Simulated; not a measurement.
Single-point calculation, with input and output: Rh (part 2 of 3)

Rh (Pm-3m, 1 atom in the cell); DFT, r2SCAN, plane waves (500 eV) with PAW, scalar-relativistic, spin-polarised; cutoff 500 eV, 14×14×14 k-mesh, Fermi–Dirac smearing of 0.05 eV, collinear spins. It belongs to a series of runs on one base structure; here: volume × 1.08.

Geometry of the input (Å; fractional positions):
```
2.5778  0.0000  0.0000
0.0000  2.5778  0.0000
0.0000  0.0000  2.5778
Rh 0.0000  0.0000  0.0000
```

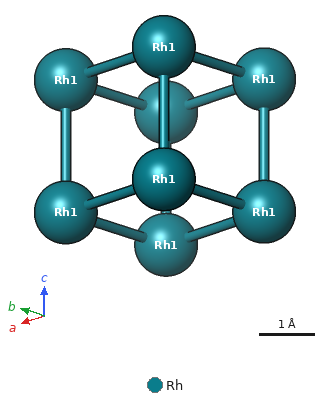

*The structure as given in the input (ball-and-stick view of the cell of the calculation, seen at an oblique angle; atoms are numbered from 1 in the order of the input).*

## Log, continued
```
SCF iter   1: F=-6414.060675 eV  HF=-6414.547937 eV  |F-HF|=4.87e-1  |Δ(HF+E_count)|=         —  Δρ=5.35e-2 (↑5.35e-2 ↓2.10e-2)  dr2=7.45e-1  dr2_τ=1.23e-2  dr2_m=8.30e-2  M=0.746 μB ∫|m|=0.750 μB  β_m=0.30  ethr=3.10e-3  ⟨swp⟩=5.2  Hψ=18391  notcnv=0
preconditioner: auto → none  [metal: Δε(μ)=0.010 eV  Ē_g=12.513 eV  σ=0.050 eV  W_gap=0.05  n_scr=6 (ndim 8)  ℏωp=26.9 eV  f_vac=0.000  D(μ)=1.85/eV (n_scr^D=26)  sad-step TF]
SCF iter   2: F=-6414.316465 eV  HF=-6414.427089 eV  |F-HF|=1.11e-1  |Δ(HF+E_count)|=   1.21e-1  Δρ=3.40e-2 (↑3.40e-2 ↓1.32e-2)  dr2=2.39e-1  dr2_τ=3.64e-3  dr2_m=4.58e-2  M=0.735 μB ∫|m|=0.742 μB  β_m=0.30  ethr=3.10e-3  ⟨swp⟩=2.0  Hψ=6810  notcnv=0  defer=35  κ⁻¹=1.0e0(r=1)
SCF iter   3: F=-6414.424632 eV  HF=-6414.400300 eV  |F-HF|=2.43e-2  |Δ(HF+E_count)|=   2.68e-2  Δρ=1.47e-2 (↑1.47e-2 ↓1.28e-2)  dr2=6.56e-3  dr2_τ=2.03e-3  dr2_m=2.59e-2  M=0.714 μB ∫|m|=0.728 μB  β_m=0.30  ethr=1.41e-3  ⟨swp⟩=2.6  Hψ=6362  notcnv=0  defer=39  κ⁻¹=7.8e-4(r=2)
SCF iter   4: F=-6414.425353 eV  HF=-6414.420351 eV  |F-HF|=5.00e-3  |Δ(HF+E_count)|=   2.01e-2  Δρ=1.27e-2 (↑7.72e-3 ↓1.27e-2)  dr2=6.42e-3  dr2_τ=5.34e-4  dr2_m=1.55e-2  M=0.700 μB ∫|m|=0.716 μB  β_m=0.30  ethr=3.86e-5  ⟨swp⟩=2.0  Hψ=7538  notcnv=0  defer=39  κ⁻¹=2.7e-4(r=3)
SCF iter   5: F=-6414.429499 eV  HF=-6414.423838 eV  |F-HF|=5.66e-3  |Δ(HF+E_count)|=   3.49e-3  Δρ=8.04e-3 (↑8.04e-3 ↓7.89e-3)  dr2=1.87e-5  dr2_τ=2.72e-4  dr2_m=9.96e-3  M=0.686 μB ∫|m|=0.704 μB  β_m=0.30  ethr=3.77e-5  ⟨swp⟩=2.4  Hψ=6453  notcnv=0  defer=38  κ⁻¹=4.3e-6(r=4)
SCF iter   6: F=-6414.430241 eV  HF=-6414.426872 eV  |F-HF|=3.37e-3  |Δ(HF+E_count)|=   3.03e-3  Δρ=6.59e-3 (↑6.06e-3 ↓6.59e-3)  dr2=1.19e-4  dr2_τ=1.44e-4  dr2_m=6.27e-3  M=0.675 μB ∫|m|=0.695 μB  β_m=0.30  ethr=1.10e-7  ⟨swp⟩=2.5  Hψ=6176  notcnv=0  defer=36  κ⁻¹=3.9e-7(r=5)
SCF iter   7: F=-6414.430786 eV  HF=-6414.428645 eV  |F-HF|=2.14e-3  |Δ(HF+E_count)|=   1.77e-3  Δρ=5.20e-3 (↑5.20e-3 ↓4.93e-3)  dr2=6.19e-6  dr2_τ=8.80e-5  dr2_m=4.03e-3  M=0.665 μB ∫|m|=0.687 μB  β_m=0.30  ethr=1.10e-7  ⟨swp⟩=2.0  Hψ=5335  notcnv=0  defer=35  κ⁻¹=2.7e-8(r=6)
SCF iter   8: F=-6414.431100 eV  HF=-6414.429766 eV  |F-HF|=1.33e-3  |Δ(HF+E_count)|=   1.12e-3  Δρ=4.20e-3 (↑4.20e-3 ↓3.94e-3)  dr2=1.33e-5  dr2_τ=5.39e-5  dr2_m=2.59e-3  M=0.657 μB ∫|m|=0.680 μB  β_m=1.20  ethr=3.64e-8  ⟨swp⟩=2.1  Hψ=5442  notcnv=0  defer=35
Mixer restart at iter 8: flushing history
spin-set hold released at iteration 8 (site moments contracting): the magnetisation degrees of freedom join the quasi-Newton model from the next iteration; the mixer history was flushed
SCF iter   9: F=-6414.431505 eV  HF=-6414.431107 eV  |F-HF|=3.98e-4  |Δ(HF+E_count)|=   1.34e-3  Δρ=6.97e-4 (↑6.97e-4 ↓1.82e-4)  dr2=1.23e-5  dr2_τ=7.82e-6  dr2_m=1.96e-5  M=0.644 μB ∫|m|=0.670 μB  β_m=1.20  ethr=3.64e-8  ⟨swp⟩=3.0  Hψ=7356  notcnv=0  defer=36  κ⁻¹=1.0e0(r=1)
SCF iter  10: F=-6414.431558 eV  HF=-6414.431276 eV  |F-HF|=2.82e-4  |Δ(HF+E_count)|=   1.69e-4  Δρ=4.11e-4 (↑4.11e-4 ↓3.62e-4)  dr2=7.16e-6  dr2_τ=9.72e-7  dr2_m=1.12e-5  M=0.640 μB ∫|m|=0.667 μB  β_m=1.20  ethr=3.64e-8  ⟨swp⟩=2.0  Hψ=5387  notcnv=0  defer=36  κ⁻¹=1.4e-2(r=2)
SCF iter  11: F=-6414.431607 eV  HF=-6414.431403 eV  |F-HF|=2.04e-4  |Δ(HF+E_count)|=   1.27e-4  Δρ=4.16e-4 (↑3.57e-4 ↓4.16e-4)  dr2=4.23e-6  dr2_τ=1.33e-6  dr2_m=1.64e-5  M=0.636 μB ∫|m|=0.662 μB  β_m=1.20  ethr=3.64e-8  ⟨swp⟩=2.0  Hψ=5096  notcnv=0  defer=36  κ⁻¹=4.9e-4(r=3)
SCF iter  12: F=-6414.431631 eV  HF=-6414.431450 eV  |F-HF|=1.81e-4  |Δ(HF+E_count)|=   4.64e-5  Δρ=4.19e-4 (↑3.58e-4 ↓4.19e-4)  dr2=3.51e-6  dr2_τ=1.50e-6  dr2_m=1.79e-5  M=0.633 μB ∫|m|=0.659 μB  β_m=1.20  ethr=2.49e-8  ⟨swp⟩=2.6  Hψ=4386  notcnv=0  defer=36  κ⁻¹=5.0e-6(r=4)
SCF iter  13: F=-6414.431879 eV  HF=-6414.431741 eV  |F-HF|=1.38e-4  |Δ(HF+E_count)|=   2.91e-4  Δρ=3.35e-4 (↑3.10e-4 ↓3.35e-4)  dr2=7.13e-7  dr2_τ=1.19e-6  dr2_m=1.53e-5  M=0.602 μB ∫|m|=0.627 μB  β_m=1.20  ethr=2.06e-8  ⟨swp⟩=3.3  Hψ=7036  notcnv=0  defer=36  κ⁻¹=1.9e-6(r=5)
SCF iter  14: F=-6414.432288 eV  HF=-6414.432090 eV  |F-HF|=1.98e-4  |Δ(HF+E_count)|=   3.49e-4  Δρ=2.72e-4 (↑2.72e-4 ↓2.51e-4)  dr2=9.70e-8  dr2_τ=8.08e-7  dr2_m=1.07e-5  M=0.546 μB ∫|m|=0.568 μB  β_m=1.20  ethr=5.88e-10  ⟨swp⟩=8.4  Hψ=25535  notcnv=0  κ⁻¹=1.9e-6(r=6)
SCF iter  15: F=-6414.432715 eV  HF=-6414.432554 eV  |F-HF|=1.61e-4  |Δ(HF+E_count)|=   4.64e-4  Δρ=3.05e-4 (↑3.05e-4 ↓2.71e-4)  dr2=1.76e-7  dr2_τ=9.63e-7  dr2_m=1.30e-5  M=0.487 μB ∫|m|=0.507 μB  β_m=1.20  ethr=5.70e-10  ⟨swp⟩=12.0  Hψ=28362  notcnv=0  κ⁻¹=1.9e-6(r=7)
SCF iter  16: F=-6414.432342 eV  HF=-6414.432169 eV  |F-HF|=1.73e-4  |Δ(HF+E_count)|=   3.85e-4  Δρ=2.90e-4 (↑2.90e-4 ↓2.59e-4)  dr2=1.45e-7  dr2_τ=8.83e-7  dr2_m=1.18e-5  M=0.538 μB ∫|m|=0.561 μB  β_m=1.20  ethr=5.70e-10  ⟨swp⟩=4.0  Hψ=8437  notcnv=0  κ⁻¹=6.2e-7(r=8)
SCF iter  17: F=-6414.432642 eV  HF=-6414.432464 eV  |F-HF|=1.78e-4  |Δ(HF+E_count)|=   2.95e-4  Δρ=2.92e-4 (↑2.92e-4 ↓2.64e-4)  dr2=1.25e-7  dr2_τ=9.07e-7  dr2_m=1.21e-5  M=0.497 μB ∫|m|=0.517 μB  β_m=1.20  ethr=5.70e-10  ⟨swp⟩=4.1  Hψ=8102  notcnv=0  κ⁻¹=9.3e-6(r=8)
SCF iter  18: F=-6414.434041 eV  HF=-6414.433851 eV  |F-HF|=1.90e-4  |Δ(HF+E_count)|=   1.39e-3  Δρ=3.05e-4 (↑3.05e-4 ↓2.40e-4)  dr2=4.47e-7  dr2_τ=5.18e-7  dr2_m=1.16e-5  M=0.323 μB ∫|m|=0.336 μB  β_m=1.20  ethr=5.70e-10  ⟨swp⟩=4.6  Hψ=10542  notcnv=0  defer=2  κ⁻¹=7.3e-5(r=8)
SCF iter  19: F=-6414.434470 eV  HF=-6414.434283 eV  |F-HF|=1.88e-4  |Δ(HF+E_count)|=   4.32e-4  Δρ=2.17e-4 (↑2.17e-4 ↓2.13e-4)  dr2=2.99e-7  dr2_τ=2.19e-7  dr2_m=7.12e-6  M=0.262 μB ∫|m|=0.272 μB  β_m=1.20  ethr=5.70e-10  ⟨swp⟩=4.0  Hψ=8640  notcnv=0  defer=5  κ⁻¹=2.5e-5(r=8)
SCF iter  20: F=-6414.429702 eV  HF=-6414.429534 eV  |F-HF|=1.68e-4  |Δ(HF+E_count)|=   4.75e-3  Δρ=1.48e-3 (↑1.48e-3 ↓7.94e-4)  dr2=3.77e-5  dr2_τ=1.21e-5  dr2_m=1.95e-4  M=0.815 μB ∫|m|=0.848 μB  β_m=1.20  ethr=5.70e-10  ⟨swp⟩=5.1  Hψ=11606  notcnv=0  defer=11  κ⁻¹=1.3e-6(r=8)
SCF iter  21: F=-6414.427050 eV  HF=-6414.426444 eV  |F-HF|=6.05e-4  |Δ(HF+E_count)|=   3.09e-3  Δρ=3.66e-3 (↑3.66e-3 ↓1.77e-3)  dr2=2.60e-4  dr2_τ=6.92e-5  dr2_m=1.06e-3  M=0.973 μB ∫|m|=1.012 μB  β_m=1.20  ethr=5.70e-10  ⟨swp⟩=4.2  Hψ=11870  notcnv=0  defer=25  κ⁻¹=3.2e-7(r=8)
SCF iter  22: F=-6414.425885 eV  HF=-6414.424691 eV  |F-HF|=1.19e-3  |Δ(HF+E_count)|=   1.75e-3  Δρ=5.16e-3 (↑5.16e-3 ↓2.74e-3)  dr2=4.45e-4  dr2_τ=1.54e-4  dr2_m=2.26e-3  M=1.010 μB ∫|m|=1.051 μB  β_m=1.20  ethr=5.70e-10  ⟨swp⟩=4.0  Hψ=8283  notcnv=0  defer=25  κ⁻¹=2.0e-7(r=8)
SCF iter  23: F=-6414.428890 eV  HF=-6414.428687 eV  |F-HF|=2.03e-4  |Δ(HF+E_count)|=   4.00e-3  Δρ=1.87e-3 (↑1.87e-3 ↓9.34e-4)  dr2=6.45e-5  dr2_τ=1.79e-5  dr2_m=2.92e-4  M=0.875 μB ∫|m|=0.910 μB  β_m=1.20  ethr=5.70e-10  ⟨swp⟩=4.6  Hψ=10458  notcnv=0  defer=25  κ⁻¹=9.4e-8(r=8)
SCF iter  24: F=-6414.427537 eV  HF=-6414.427104 eV  |F-HF|=4.34e-4  |Δ(HF+E_count)|=   1.58e-3  Δρ=2.89e-3 (↑2.89e-3 ↓1.49e-3)  dr2=1.42e-4  dr2_τ=4.58e-5  dr2_m=7.02e-4  M=0.954 μB ∫|m|=0.992 μB  β_m=1.20  ethr=5.70e-10  ⟨swp⟩=4.1  Hψ=8474  notcnv=0  defer=26  κ⁻¹=2.6e-7(r=8)
SCF iter  25: F=-6414.427804 eV  HF=-6414.427433 eV  |F-HF|=3.70e-4  |Δ(HF+E_count)|=   3.30e-4  Δρ=2.59e-3 (↑2.59e-3 ↓1.36e-3)  dr2=1.10e-4  dr2_τ=3.74e-5  dr2_m=5.72e-4  M=0.941 μB ∫|m|=0.979 μB  β_m=1.20  ethr=5.70e-10  ⟨swp⟩=3.0  Hψ=7233  notcnv=0  defer=26  κ⁻¹=4.0e-7(r=8)
SCF iter  26: F=-6414.428590 eV  HF=-6414.428354 eV  |F-HF|=2.36e-4  |Δ(HF+E_count)|=   9.21e-4  Δρ=1.94e-3 (↑1.94e-3 ↓1.12e-3)  dr2=5.31e-5  dr2_τ=2.37e-5  dr2_m=3.45e-4  M=0.897 μB ∫|m|=0.933 μB  β_m=1.20  ethr=5.70e-10  ⟨swp⟩=4.0  Hψ=8218  notcnv=0  defer=26  κ⁻¹=1.7e-7(r=8)
SCF iter  27: F=-6414.431504 eV  HF=-6414.431438 eV  |F-HF|=6.60e-5  |Δ(HF+E_count)|=   3.08e-3  Δρ=9.38e-4 (↑9.38e-4 ↓8.93e-4)  dr2=1.39e-6  dr2_τ=1.19e-5  dr2_m=1.31e-4  M=0.650 μB ∫|m|=0.676 μB  β_m=1.20  ethr=5.70e-10  ⟨swp⟩=5.1  Hψ=11385  notcnv=0  defer=26  κ⁻¹=1.0e-7(r=8)
SCF iter  28: F=-6414.431995 eV  HF=-6414.431941 eV  |F-HF|=5.41e-5  |Δ(HF+E_count)|=   5.03e-4  Δρ=8.16e-4 (↑8.16e-4 ↓7.88e-4)  dr2=1.34e-6  dr2_τ=9.17e-6  dr2_m=1.00e-4  M=0.588 μB ∫|m|=0.612 μB  β_m=1.20  ethr=5.70e-10  ⟨swp⟩=4.1  Hψ=9211  notcnv=0  defer=13  κ⁻¹=7.4e-8(r=8)
SCF iter  29: F=-6414.431018 eV  HF=-6414.430928 eV  |F-HF|=8.97e-5  |Δ(HF+E_count)|=   1.01e-3  Δρ=9.52e-4 (↑9.52e-4 ↓8.98e-4)  dr2=1.05e-6  dr2_τ=1.16e-5  dr2_m=1.34e-4  M=0.702 μB ∫|m|=0.730 μB  β_m=1.20  ethr=5.70e-10  ⟨swp⟩=4.7  Hψ=9125  notcnv=0  defer=16  κ⁻¹=1.4e-7(r=8)
SCF iter  30: F=-6414.428929 eV  HF=-6414.428756 eV  |F-HF|=1.73e-4  |Δ(HF+E_count)|=   2.17e-3  Δρ=1.74e-3 (↑1.74e-3 ↓1.12e-3)  dr2=3.59e-5  dr2_τ=2.27e-5  dr2_m=2.97e-4  M=0.876 μB ∫|m|=0.910 μB  β_m=1.20  ethr=5.70e-10  ⟨swp⟩=4.6  Hψ=10608  notcnv=0  defer=18  κ⁻¹=1.8e-7(r=8)
SCF iter  31: F=-6414.430091 eV  HF=-6414.429969 eV  |F-HF|=1.22e-4  |Δ(HF+E_count)|=   1.21e-3  Δρ=1.26e-3 (↑1.26e-3 ↓9.68e-4)  dr2=9.29e-6  dr2_τ=1.52e-5  dr2_m=1.90e-4  M=0.786 μB ∫|m|=0.817 μB  β_m=1.20  ethr=5.70e-10  ⟨swp⟩=4.2  Hψ=8685  notcnv=0  defer=20  κ⁻¹=4.8e-7(r=8)
SCF iter  32: F=-6414.429917 eV  HF=-6414.429795 eV  |F-HF|=1.22e-4  |Δ(HF+E_count)|=   1.74e-4  Δρ=1.31e-3 (↑1.31e-3 ↓1.03e-3)  dr2=8.97e-6  dr2_τ=1.70e-5  dr2_m=2.09e-4  M=0.800 μB ∫|m|=0.832 μB  β_m=1.20  ethr=5.70e-10  ⟨swp⟩=3.0  Hψ=7303  notcnv=0  defer=21  κ⁻¹=6.2e-7(r=8)
SCF iter  33: F=-6414.431682 eV  HF=-6414.431600 eV  |F-HF|=8.24e-5  |Δ(HF+E_count)|=   1.80e-3  Δρ=7.05e-4 (↑7.05e-4 ↓7.00e-4)  dr2=2.46e-6  dr2_τ=6.85e-6  dr2_m=7.49e-5  M=0.628 μB ∫|m|=0.654 μB  β_m=1.20  ethr=5.70e-10  ⟨swp⟩=4.7  Hψ=10742  notcnv=0  defer=20  κ⁻¹=4.8e-7(r=8)
SCF iter  34: F=-6414.432087 eV  HF=-6414.432012 eV  |F-HF|=7.51e-5  |Δ(HF+E_count)|=   4.12e-4  Δρ=6.44e-4 (↑6.44e-4 ↓6.44e-4)  dr2=3.37e-6  dr2_τ=5.66e-6  dr2_m=6.10e-5  M=0.575 μB ∫|m|=0.598 μB  β_m=1.20  ethr=5.70e-10  ⟨swp⟩=4.1  Hψ=8865  notcnv=0  defer=19  κ⁻¹=7.8e-7(r=8)
SCF iter  35: F=-6414.434623 eV  HF=-6414.434522 eV  |F-HF|=1.01e-4  |Δ(HF+E_count)|=   2.51e-3  Δρ=6.23e-4 (↑5.35e-4 ↓6.23e-4)  dr2=3.92e-6  dr2_τ=1.07e-6  dr2_m=5.17e-5  M=0.232 μB ∫|m|=0.242 μB  β_m=1.20  ethr=5.70e-10  ⟨swp⟩=5.2  Hψ=11854  notcnv=0  defer=23  κ⁻¹=4.0e-6(r=8)
SCF iter  36: F=-6414.435018 eV  HF=-6414.434988 eV  |F-HF|=3.08e-5  |Δ(HF+E_count)|=   4.66e-4  Δρ=5.69e-4 (↑4.45e-4 ↓5.69e-4)  dr2=5.08e-6  dr2_τ=1.45e-6  dr2_m=3.77e-5  M=0.105 μB ∫|m|=0.110 μB  β_m=1.20  ethr=5.70e-10  ⟨swp⟩=4.3  Hψ=10055  notcnv=0  defer=30  κ⁻¹=4.2e-6(r=8)
SCF iter  37: F=-6414.434993 eV  HF=-6414.434950 eV  |F-HF|=4.34e-5  |Δ(HF+E_count)|=   3.78e-5  Δρ=5.56e-4 (↑5.56e-4 ↓5.53e-4)  dr2=3.97e-6  dr2_τ=1.72e-6  dr2_m=4.64e-5  M=0.120 μB ∫|m|=0.125 μB  β_m=1.20  ethr=5.70e-10  ⟨swp⟩=3.0  Hψ=7503  notcnv=0  defer=30  κ⁻¹=4.5e-6(r=8)
SCF iter  38: F=-6414.434016 eV  HF=-6414.433842 eV  |F-HF|=1.74e-4  |Δ(HF+E_count)|=   1.11e-3  Δρ=8.39e-4 (↑8.39e-4 ↓5.31e-4)  dr2=8.34e-6  dr2_τ=1.76e-6  dr2_m=7.23e-5  M=0.323 μB ∫|m|=0.337 μB  β_m=1.20  ethr=5.70e-10  ⟨swp⟩=5.1  Hψ=11103  notcnv=0  defer=29  κ⁻¹=7.9e-6(r=8)
SCF iter  39: F=-6414.433978 eV  HF=-6414.433899 eV  |F-HF|=7.94e-5  |Δ(HF+E_count)|=   5.67e-5  Δρ=6.28e-4 (↑6.28e-4 ↓5.48e-4)  dr2=3.63e-6  dr2_τ=3.38e-6  dr2_m=5.39e-5  M=0.331 μB ∫|m|=0.344 μB  β_m=1.20  ethr=5.70e-10  ⟨swp⟩=3.5  Hψ=8042  notcnv=0  defer=24  κ⁻¹=4.0e-6(r=8)
SCF iter  40: F=-6414.434870 eV  HF=-6414.434833 eV  |F-HF|=3.77e-5  |Δ(HF+E_count)|=   9.34e-4  Δρ=5.75e-4 (↑5.75e-4 ↓2.26e-4)  dr2=5.61e-6  dr2_τ=7.78e-7  dr2_m=2.38e-5  M=0.174 μB ∫|m|=0.181 μB  β_m=1.20  ethr=5.70e-10  ⟨swp⟩=4.5  Hψ=10292  notcnv=0  defer=25  κ⁻¹=2.5e-6(r=8)
SCF iter  41: F=-6414.434885 eV  HF=-6414.434877 eV  |F-HF|=7.98e-6  |Δ(HF+E_count)|=   4.43e-5  Δρ=2.69e-4 (↑2.69e-4 ↓1.90e-4)  dr2=6.18e-7  dr2_τ=5.55e-7  dr2_m=8.12e-6  M=0.172 μB ∫|m|=0.179 μB  β_m=1.20  ethr=5.70e-10  ⟨swp⟩=3.0  Hψ=7304  notcnv=0  defer=25  κ⁻¹=2.3e-6(r=8)
SCF iter  42: F=-6414.435022 eV  HF=-6414.435019 eV  |F-HF|=2.81e-6  |Δ(HF+E_count)|=   1.42e-4  Δρ=1.53e-4 (↑1.53e-4 ↓1.25e-4)  dr2=2.61e-7  dr2_τ=1.39e-7  dr2_m=2.86e-6  M=0.111 μB ∫|m|=0.116 μB  β_m=1.20  ethr=5.70e-10  ⟨swp⟩=4.0  Hψ=8342  notcnv=0  defer=25  κ⁻¹=2.4e-6(r=8)
SCF iter  43: F=-6414.435044 eV  HF=-6414.435041 eV  |F-HF|=3.03e-6  |Δ(HF+E_count)|=   2.17e-5  Δρ=1.22e-4 (↑1.14e-4 ↓1.22e-4)  dr2=2.00e-7  dr2_τ=1.71e-7  dr2_m=2.07e-6  M=0.095 μB ∫|m|=0.099 μB  β_m=1.20  ethr=5.70e-10  ⟨swp⟩=3.0  Hψ=7344  notcnv=0  defer=26  κ⁻¹=4.8e-7(r=8)
SCF iter  44: F=-6414.435069 eV  HF=-6414.435065 eV  |F-HF|=3.78e-6  |Δ(HF+E_count)|=   2.41e-5  Δρ=9.93e-5 (↑9.85e-5 ↓9.93e-5)  dr2=9.69e-7  dr2_τ=8.82e-8  dr2_m=1.17e-6  M=0.065 μB ∫|m|=0.068 μB  β_m=1.20  ethr=5.70e-10  ⟨swp⟩=3.8  Hψ=7914  notcnv=0  defer=26  κ⁻¹=5.2e-7(r=8)
SCF iter  45: F=-6414.435045 eV  HF=-6414.435044 eV  |F-HF|=1.27e-6  |Δ(HF+E_count)|=   2.11e-5  Δρ=1.06e-4 (↑1.06e-4 ↓7.45e-5)  dr2=1.60e-7  dr2_τ=8.94e-8  dr2_m=1.11e-6  M=0.094 μB ∫|m|=0.098 μB  β_m=1.20  ethr=5.70e-10  ⟨swp⟩=3.6  Hψ=7766  notcnv=0  defer=28  κ⁻¹=4.1e-7(r=8)
SCF iter  46: F=-6414.435062 eV  HF=-6414.435062 eV  |F-HF|=5.29e-7  |Δ(HF+E_count)|=   1.80e-5  Δρ=7.91e-5 (↑7.91e-5 ↓6.33e-5)  dr2=8.92e-8  dr2_τ=5.55e-8  dr2_m=6.98e-7  M=0.075 μB ∫|m|=0.078 μB  β_m=1.20  ethr=5.70e-10  ⟨swp⟩=6.6  Hψ=22919  notcnv=0  κ⁻¹=1.1e-6(r=8)
```

Run time: a run of the r2SCAN equation of state behind this took 50 s (wall time) on 2 threads of Arm Neoverse N1, with a peak memory of 0.33 GiB. The command was `dft run input.yaml --threads 2 --pin off --max-ram 6144MiB --backend cpu --events-out ev --progress --plain --runs-dir out`. The host was shared, so the time is rough. The program was a development build.
